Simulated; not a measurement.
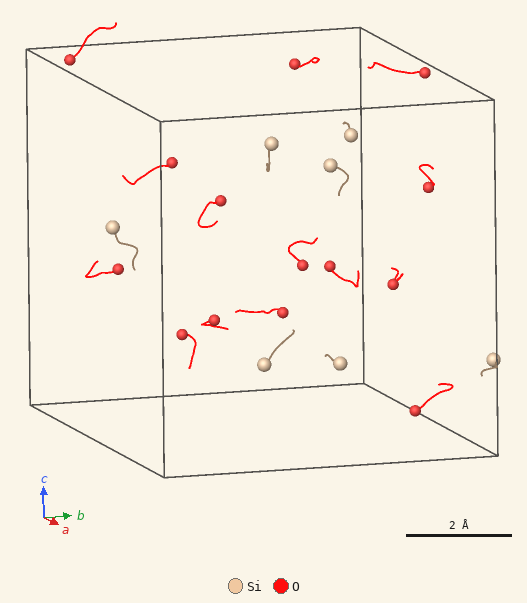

A Born-Oppenheimer molecular dynamics run of an amorphous cell of composition SiO$_{2}$ (21 atoms in the cell), 48 fs long. Lines trace each atom's path, in the colour of its element; spheres stand at the starting positions. Seen slightly off an axis in the simulation cell.

All numbers below come from DFT PBE, scalar-relativistic, plane waves, PAW. Run with plane-wave cutoff 320 eV; k-point mesh 1 × 1 × 1; Fermi-Dirac smearing 0.345 eV; volume 1.05 times that of the reference cell; set temperature 4000 K; time step 2 fs.

How do the atoms move?

Answer. In the second half of the run the atoms are, in the root-mean-square, this far from where they began (common drift taken out): O 0.72 Å, Si 0.59 Å. The heavy atoms stay within a fraction of a molecule's size of their starting places; so short a run doesn't tell a liquid from a solid. The mean temperature in the second half is 4592 K (standard deviation 551 K). The potential energy in the second half lies on average 436 meV per atom below the first frame. The mean pressure there is 6.4 GPa.

Limits of the set-up: the cutoff lies below the recommended one; the periodic images lie only 6.7 Å apart, so the values are limited by the cell's size.

The run took 25 s on 2 threads of Arm Neoverse V2 (shared host), peak memory 0.39 GiB.
